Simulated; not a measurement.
System: MgCl₂.

```yaml
crystal:
  lattice:
    - [3.13912, 1.81196, 0.04051]
    - [-3.13912, 1.81196, -0.04051]
    - [-0.23522, 0.00000, 17.59424]
  atoms:
    - { symbol: Mg, position: [0.00000, 0.00000, 0.00000] }
    - { symbol: Mg, position: [0.66667, 0.33333, 0.33333] }
    - { symbol: Mg, position: [0.33333, 0.66667, 0.66667] }
    - { symbol: Cl, position: [0.99990, 0.00010, 0.25515] }
    - { symbol: Cl, position: [0.66657, 0.33343, 0.58849] }
    - { symbol: Cl, position: [0.33323, 0.66677, 0.92182] }
    - { symbol: Cl, position: [0.66677, 0.33323, 0.07818] }
    - { symbol: Cl, position: [0.33343, 0.66657, 0.41151] }
    - { symbol: Cl, position: [0.00010, 0.99990, 0.74485] }
```

Space group R-3m; a structure generated by program, which may or may not match a known phase.

The calculation used DFT PBE+D3(BJ), scalar-relativistic, plane waves, PAW.

Predict the valence pseudo-density and electron localisation function between the atoms.

Answer. Mg–Cl (2.50 Å): the density is about 0.31 e/Å³ at the midpoint; the ELF peaks at about 0.90 in the valence shell of Cl, 0.8 Å from its nucleus, and falls to about 0.05 next to Mg; a closed-shell, largely ionic contact.

Metal or insulator at this level of theory?

Answer. It is gapped, with a Kohn–Sham gap of 5.6 eV at the computed k-points (the band edges may lie off the mesh, which would make the gap smaller).

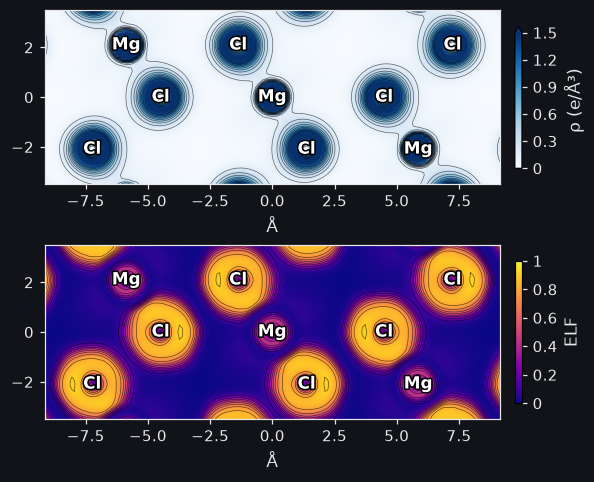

Computed valence pseudo-density and electron localisation function on the (110) plane of the conventional cell, in this order. 

The density is the valence pseudo-density of a PAW calculation; it isn't the true density close to the nuclei.

Cost: the PBE+D3(BJ) cell relaxation behind this (3 atoms in its input) took 19 s of wall time on one thread of Arm Neoverse N1, with a peak memory of 0.36 GiB. Launch command: `dft run input.yaml --threads 1 --pin off --max-ram 2560MiB --backend cpu --events-out ev --progress --plain --runs-dir out`. The host was shared, so the time is rough. The program was a development build.
